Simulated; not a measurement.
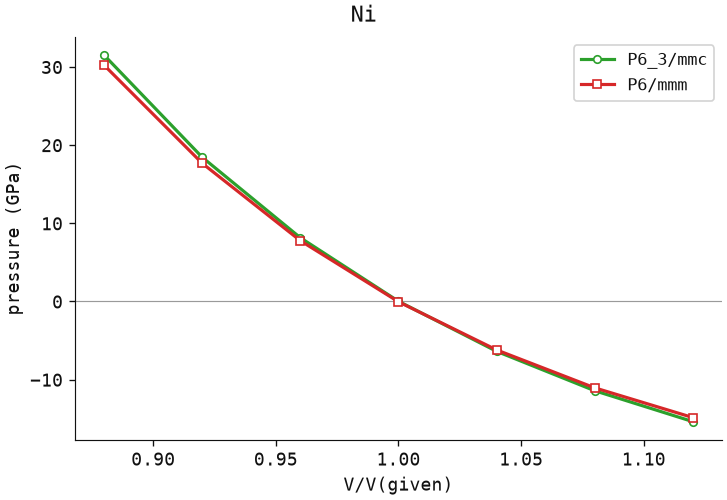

The figure shows the pressure against V/V(given), with one curve for each structure, for Ni.

Computed with an electronic-structure code: plane-wave DFT, scalar-relativistic PAW made under PBE with cores redone for the functional, no dispersion; the given relaxed cell is scaled uniformly, energy at zero smearing counts from the unscaled cell, pressure at the given Fermi-Dirac smearing is positive in compression. Level: RPBE, no spin polarisation.

- wave cutoff: 420 eV
- smearing width: 0.1 eV

Settings that differ: P6_3/mmc: k mesh 16×16×9; P6/mmm: k mesh 10×10×15; V(given) differs: P6_3/mmc 11.21 Å³/atom, P6/mmm 11.39 Å³/atom.

Give the values behind the plot as a table.

P6_3/mmc:
| V/V(given) | pressure (GPa) |
| --- | --- |
| 0.88 | 31.50 |
| 0.92 | 18.44 |
| 0.96 | 8.15 |
| 1.00 | 0.02 |
| 1.04 | −6.38 |
| 1.08 | −11.42 |
| 1.12 | −15.37 |

P6/mmm:
| V/V(given) | pressure (GPa) |
| --- | --- |
| 0.88 | 30.22 |
| 0.92 | 17.67 |
| 0.96 | 7.77 |
| 1.00 | −0.04 |
| 1.04 | −6.20 |
| 1.08 | −11.05 |
| 1.12 | −14.85 |

Note: held non-magnetic: a magnetic state may lie lower.

Run times: 14 timed runs behind this (RPBE equation of state; inputs of 2 to 3 atoms) needed 1.4 to 5.9 s of wall time each (median 2.7 s), on 2 threads of Arm Neoverse V2 (where recorded). Some hosts were shared, and the program was a development build.
